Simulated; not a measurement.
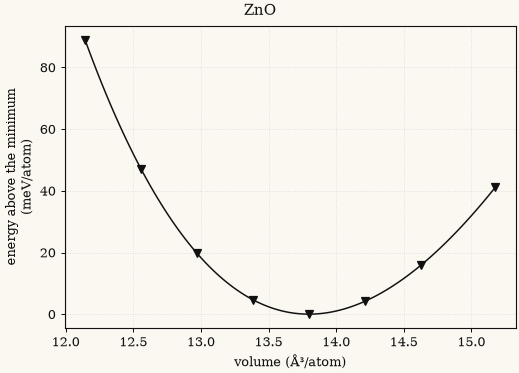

The figure shows the energy above the minimum against volume for ZnO, space group I4cm (No. 108) (cell built by us, not taken from a database).

The given structure:
```
Zn O
1.0
    -3.23128    3.23128    2.64307
     3.23128   -3.23128    2.64307
     3.23128    3.23128   -2.64307
Zn O
4 4
Direct
  0.41044 0.91044 0.19840
  0.71205 0.21205 0.80160
  0.91044 0.71205 0.50000
  0.21205 0.41044 0.50000
  0.28869 0.08958 0.50000
  0.58958 0.78869 0.50000
  0.78869 0.28869 0.19911
  0.08958 0.58958 0.80089
```

Computed with an electronic-structure code: third-order Birch-Murnaghan fit to density functional energies at scaled volumes of the given relaxed cell, shape and atoms relaxed at each volume; energies count from the fitted minimum; plane waves with PAW datasets, Γ-centred k mesh. Level: PBE, no spin polarisation.

wave cutoff 420 eV; k mesh 8×8×8; occupations Gaussian; smearing width 0.02 eV.

From this curve and the settings, what does the calculation give for the pressure and gap on the k mesh at the same points?

The pressure falls from 19.32 GPa at volume 12.143 Å³/atom to −8.76 GPa at 15.178 Å³/atom, and changes sign near 13.80 Å³/atom. The gap on the k mesh stays open and runs from 1.123 eV at volume 12.143 Å³/atom to 0.781 eV at 15.178 Å³/atom.

```json
{"volume (Å³/atom)": "12.143", "pressure (GPa)": "19.32", "gap on the k mesh (eV)": "1.123"}
{"volume (Å³/atom)": "12.557", "pressure (GPa)": "13.24", "gap on the k mesh (eV)": "1.073"}
{"volume (Å³/atom)": "12.970", "pressure (GPa)": "8.09", "gap on the k mesh (eV)": "1.026"}
{"volume (Å³/atom)": "13.384", "pressure (GPa)": "3.72", "gap on the k mesh (eV)": "0.980"}
{"volume (Å³/atom)": "13.798", "pressure (GPa)": "0.00", "gap on the k mesh (eV)": "0.935"}
{"volume (Å³/atom)": "14.212", "pressure (GPa)": "-3.15", "gap on the k mesh (eV)": "0.890"}
{"volume (Å³/atom)": "14.626", "pressure (GPa)": "-5.82", "gap on the k mesh (eV)": "0.842"}
{"volume (Å³/atom)": "15.178", "pressure (GPa)": "-8.76", "gap on the k mesh (eV)": "0.781"}
```

Wall-clock times with 8 atoms in the input, where recorded: PBE cell relaxation, 17 s; PBE fixed-volume relaxation (7 runs), 20 to 28 s each. They ran on 4 threads of Arm Neoverse V2. Launch command: `dft run input.yaml --threads 4 --pin off --max-ram 8192MiB --backend cpu --events-out ev --progress --plain --runs-dir out`. This isn't a like-for-like benchmark. The hosts were shared, so the times are rough. The program was a development build.
